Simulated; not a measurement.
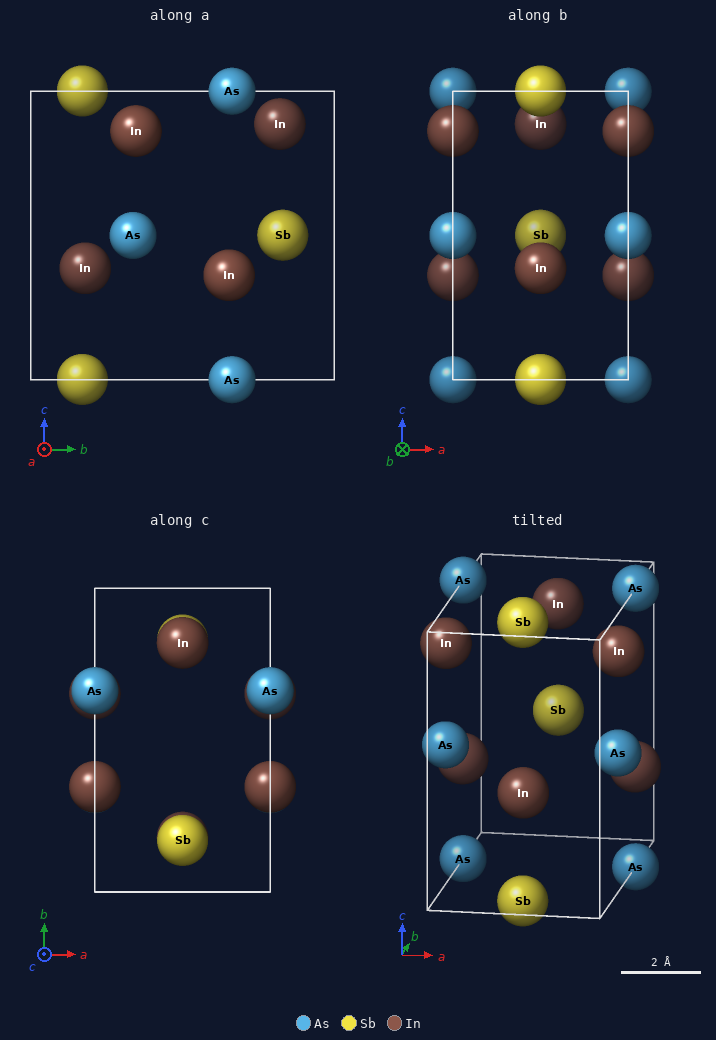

The crystal in a spheres-only representation, seen along the a axis, along the b axis, along the c axis and slightly off an axis. The lines enclose the conventional unit cell; boundary atoms appear with their images.

Lattice parameters: a = 4.4680 Å, b = 7.7376 Å, c = 7.3525 Å, α = 90.000°, β = 90.000°, γ = 90.000°.

Question: Set out the cell and atoms as a CIF with its space group and independent sites, with free fractional coordinates to two decimals.

Answer:
```cif
data_structure
_symmetry_space_group_name_H-M 'P m c 21'
_symmetry_Int_Tables_number 26
_cell_length_a 4.4680
_cell_length_b 7.7376
_cell_length_c 7.3525
_cell_angle_alpha 90.000
_cell_angle_beta 90.000
_cell_angle_gamma 90.000
_cell_volume 254.19
loop_
_atom_site_label
_atom_site_type_symbol
_atom_site_symmetry_multiplicity
_atom_site_Wyckoff_symbol
_atom_site_fract_x
_atom_site_fract_y
_atom_site_fract_z
_atom_site_occupancy
As1 As 2 a 0.00 0.66 0.00 1
Sb1 Sb 2 b 0.50 0.17 0.00 1
In1 In 2 a 0.00 0.65 0.36 1
In2 In 2 b 0.50 0.18 0.39 1
```

The cell started as a structure type filled with these elements by a generator (whether the compound takes this form wasn't checked). What is shown is the relaxed result from the program, DFT, r2SCAN, plane waves, PAW.

Run time: the r2SCAN relaxation behind this (8 atoms in its input) took 2.7 min (wall time) on 2 threads of AMD EPYC 7R13 (Zen 3), with a peak memory of 1.5 GiB. Launch command: `dft run input.yaml --threads 2 --pin off --max-ram 20275MiB --backend cpu --events-out ev --progress --plain --runs-dir out`. The host was shared, and the program was a development build.
